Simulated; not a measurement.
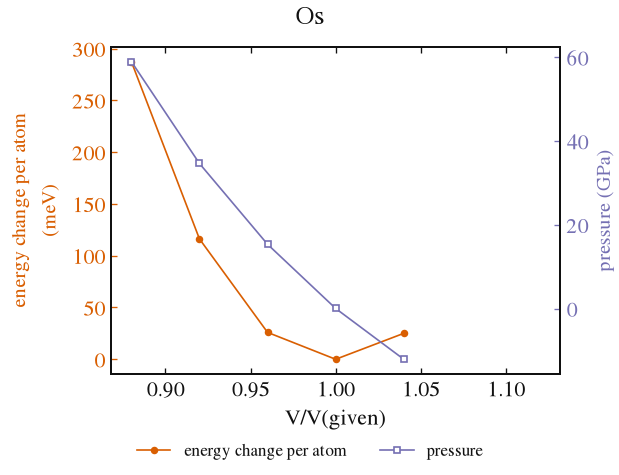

The plot gives the computed energy change per atom and pressure against V/V(given) for Os, space group Im-3m (No. 229).

Structure:
```xyz
1
Lattice="-1.5504 1.5504 1.5504 1.5504 -1.5504 1.5504 1.5504 1.5504 -1.5504" Properties=species:S:1:pos:R:3 pbc="T T T"
Os    0.0000    0.0000    0.0000
```

How it was computed, with an electronic-structure code: plane-wave DFT, scalar-relativistic PAW made under PBE with cores redone for the functional, no dispersion; the given relaxed cell is scaled uniformly, energy at zero smearing counts from the unscaled cell, pressure at the given Fermi-Dirac smearing is positive in compression. Level: revPBE, no spin polarisation.

| setting | value |
| --- | --- |
| wave cutoff | 420 eV |
| smearing width | 0.1 eV |
| k mesh | 16×16×16 |

V(given) is 14.91 Å³/atom.

The points at V/V(given) 1.08 and 1.12 are left out of the plot. What values does the calculation give there?

```csv
V/V(given),energy change per atom (meV),pressure (GPa)
1.08,90,-21.69
1.12,188,-29.21
```

Run times: 7 timed runs behind this (revPBE equation of state) needed 1.8 to 2.4 s of wall time each (median 2 s), on 2 threads (processor not recorded). The program was a development build.
